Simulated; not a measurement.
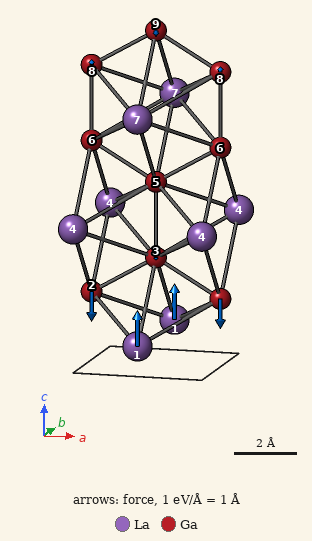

Starting geometry of a slab of composition LaGa2 (cut from the P6/mmm phase) with the computed forces as blue arrows. The picture is a ball-and-stick view of the cell of the calculation, outlined in the plane, without the vacuum, seen slightly off an axis.

The slab is the (1 0 0) face of LaGa2.

All numbers below come from an electronic-structure code, DFT PBE, scalar-relativistic, plane waves, PAW. (plane-wave cutoff 420 eV; k-point mesh 8 × 8 × 1; occupations gaussian; smearing width 0.1 eV; no spin polarisation; dipole correction; atoms relaxed in a fixed cell; force threshold 0.02 eV/Å; at most 60 steps)

### What follows when this structure is relaxed?

It isn't relaxed: the largest force vector, on La1, is 1.21 eV/Å. The atoms end up moving mostly along the starting forces (cosine between the two patterns 0.96). Over 4 geometry steps the energy falls by 0.314 eV per cell of the calculation. Largest force component: 1.2 eV/Å at the start, 0.017 eV/Å at the end. La1 moves most relative to the layer's centre: 0.31 Å along the normal (+c). By element the largest moves are La 0.31 Å, Ga 0.18 Å. The cell doesn't change. Near-neighbour distances that change, for instance: La1–Ga3 3.351 → 3.129 Å, La1–Ga2 3.351 → 3.201 Å, Ga2–La4 3.351 → 3.486 Å, Ga2–Ga3 2.501 → 2.598 Å. Among the angles between lasting bonds that change: Ga2–La1–Ga2 136.2° → 152.5°, Ga2–La1–Ga3 99.5° → 109.3°, Ga3–La1–Ga3 83.4° → 90.9°. The run took 3.1 min on 4 threads of Arm Neoverse V1, with other jobs on the host, peak memory 1.4 GiB.
